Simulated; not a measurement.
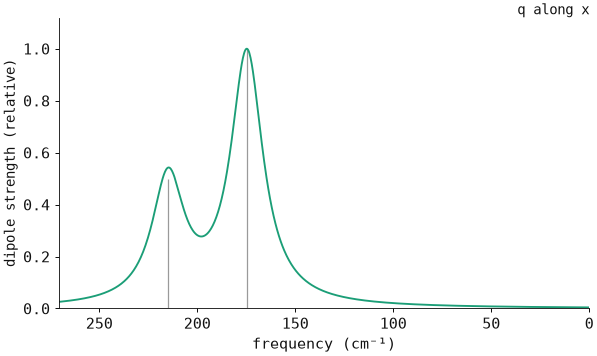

**Figure.** Polar optical modes, transverse and longitudinal, approaching the zone centre along x for KBr, space group Pm-3m (No. 221) (cell built by us, not taken from a database). Lines are broadened by Lorentzians of 20 cm⁻¹ full width; the spectrum is scaled to its strongest line.

The transverse (TO, twofold) lines lie at 174.7 and the longitudinal (LO) ones at 214.9 cm⁻¹, the same along x, y and z by the cubic symmetry.

How it was computed, with an electronic-structure code: optical phonons of an insulator on the approach to the zone centre along x, y and z with the field of polar modes, imaginary frequencies are negative; plane waves with PAW datasets. Level: LDA, no spin polarisation.

wave cutoff 420 eV; k mesh 6×6×6; occupations fixed; pressure 8.4 GPa.

Structure:
```yaml
crystal:
  lattice:
    - [3.57140, 0.00000, 0.00000]
    - [0.00000, 3.57140, 0.00000]
    - [0.00000, 0.00000, 3.57140]
  atoms:
    - { symbol: K, position: [0.00000, 0.00000, 0.00000] }
    - { symbol: Br, position: [0.50000, 0.50000, 0.50000] }
```

Limits of the calculation: response not fully shown to be converged on the k mesh.

Run time: the LDA phonon run behind this took 2.3 min on one thread of Intel Xeon at 2.5 GHz (Skylake/Cascade Lake), with a peak memory of 0.52 GiB. Launch command: `dft run input.yaml --threads 1 --pin off --max-ram 2560MiB --backend cpu --events-out ev --progress --plain --runs-dir out`. The host was shared with other jobs. The program was a development build.
